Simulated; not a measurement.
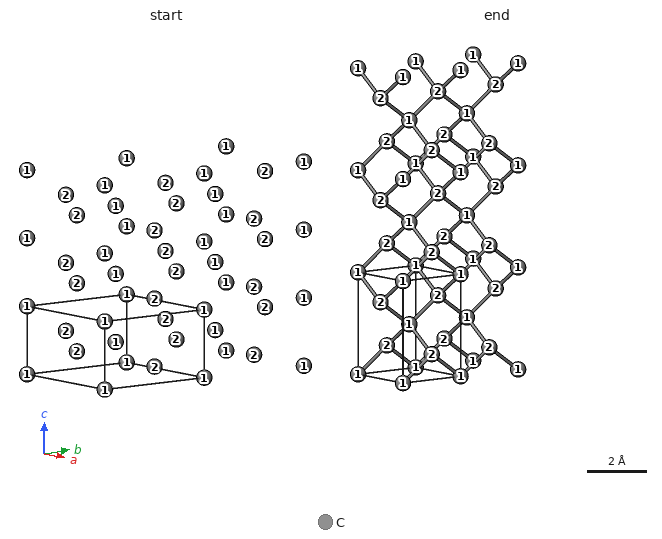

The structure of a crystal of C (built on the beta-tin_141 type) (coarse preliminary run) before (left) and after (right) a relaxation, at one scale.

A ball-and-stick model of the conventional cell (2 times the calculation's cell), repeated 1 × 2 × 3 with one cell outlined, seen from a free direction. Lengths and directions refer to the drawn axes.

Case: beta-tin type (I4_1/amd, No. 141).

Level of theory: DFT PBEsol, scalar-relativistic, plane waves, PAW. Settings: plane-wave cutoff 420 eV; k-point mesh 8 × 8 × 8; occupations gaussian; smearing width 0.1 eV; no spin polarisation; cell and atoms relaxed; force threshold 0.04 eV/Å; at most 70 steps.

**What changed between the two?**

No atom moves by more than 0.005 Å relative to the cell. The drawn cell changes as follows: a = b 4.346 → 2.513 Å (−42.2 %), c 2.371 → 3.554 Å (+49.9 %); the volume changes by −49.9 %. Near-neighbour distances that change, for instance: C1–C2 2.253 → 1.539 Å. New near contacts form: C1–C2 (2.25 → 1.54 Å). The space group (tolerance 0.01 Å) goes from I4_1/amd (No. 141) to Fd-3m (No. 227). After 21 accepted moves (24 points after the start) the energy has fallen by 4591 meV per atom. All forces vanish by symmetry, so only the cell relaxes. The pressure goes from −48.41 to 0.04 GPa. The SCF was repeated 3 times at an unchanged geometry on a basis and grid sized afresh for the cell, which shifted the energy by 135 meV per atom at most. The run took roughly 17 core-seconds on a shared host.
